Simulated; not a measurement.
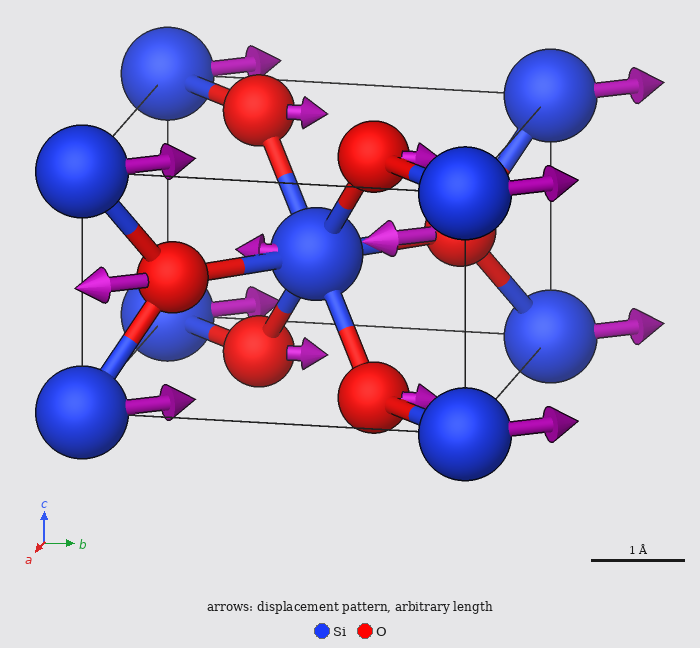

Normal modes of a crystal of SiO₂ (a generated structure), at the zone centre. The optical levels lie at 221, 369, 426 (×2), 532 (×2), 558 (×2), 571, 628, 719, 722, 797 (×2), 904 cm⁻¹. One mode is drawn. The purple arrows give the relative displacements of the atoms. The picture is a ball-and-stick view of the cell of the calculation, seen slightly off an axis.

Level of theory: DFT PBE, scalar-relativistic, plane waves, PAW. (plane-wave cutoff 420 eV; k-point mesh 6 × 6 × 8; occupations fixed; no spin polarisation)

Frequencies are those without the non-analytic (LO–TO) term.

> Which of these frequencies is the drawn mode's?

The level at 797 cm⁻¹. This is the E_u mode (doubly degenerate; one member of the set is drawn), optical level 10 of 11, counted from below, infrared-active by symmetry. The kinetic energy is shared as Si 52 %, O 48 %. Its infrared intensity is 22 (D/Å)²/amu for the set.

Cost: the PBE phonon run behind this took 12 min of wall time on one thread of AMD EPYC 7R43 (Zen 3), with a peak memory of 0.94 GiB. The host was shared, and the program was a development build.
